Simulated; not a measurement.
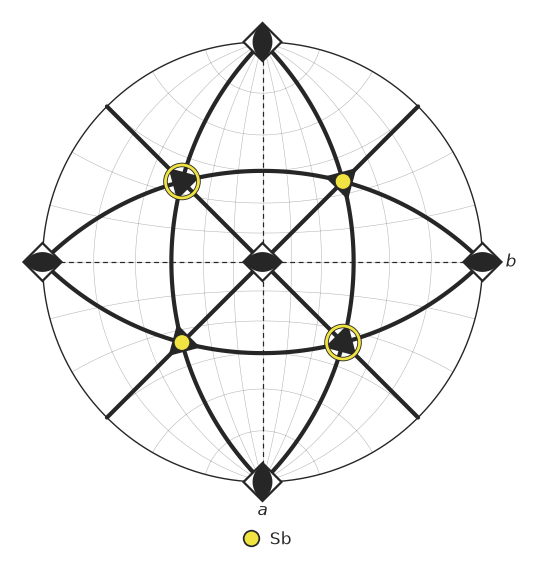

Crystal: GaSb, the input geometry of an electronic-structure calculation (not necessarily at equilibrium); the starting structure was generated, so it need not be a known form of this composition. Directions from one gallium atom at (0, 0, 0) to its bonded neighbours, in stereographic projection down c (filled: above the plane of the page or in it, open: below). Geometry calculated from the standardised cell; symmetry tolerance 0.002 Å.

Neighbours are counted up to 3.18 Å for Sb. The symmetry elements of the site are drawn in: heavy lines are mirror planes (a heavy rim: a mirror in the plane of the page); lens, triangle, square and hexagon are 2-, 3-, 4- and 6-fold axes, a lens in an open square is −4, a triangle in an open hexagon −6; thin dashed diameters join the ends of axes that lie in the page; a small open circle marks inversion.

```cif
data_structure
_symmetry_space_group_name_H-M 'P 1'
_symmetry_Int_Tables_number 1
_cell_length_a 6.1318
_cell_length_b 6.1318
_cell_length_c 6.1318
_cell_angle_alpha 90.000
_cell_angle_beta 90.000
_cell_angle_gamma 90.000
_cell_volume 230.54
loop_
_atom_site_label
_atom_site_type_symbol
_atom_site_fract_x
_atom_site_fract_y
_atom_site_fract_z
_atom_site_occupancy
Ga1 Ga 0.00000 0.00000 0.00000 1
Sb1 Sb 0.25000 0.25000 0.75000 1
Ga2 Ga 0.00000 0.50000 0.50000 1
Sb2 Sb 0.25000 0.75000 0.25000 1
Ga3 Ga 0.50000 0.00000 0.50000 1
Sb3 Sb 0.75000 0.25000 0.25000 1
Ga4 Ga 0.50000 0.50000 0.00000 1
Sb4 Sb 0.75000 0.75000 0.75000 1
```

Question: How many neighbours are there, and at what angles?

Answer: 4: 4 Sb at 2.66 Å. Angles between bonds: 109° (6×).

Question: What is the site's symmetry in the crystal?

Answer: Point group -43m (Td), order 24: three −4 axes, four threefold axes, six mirror planes. In F-43m, No. 216 this is Wyckoff position 4a.

The PBE single point behind this (2 atoms in its input) took 3.2 s on 2 threads (processor not recorded). The program was a development build.
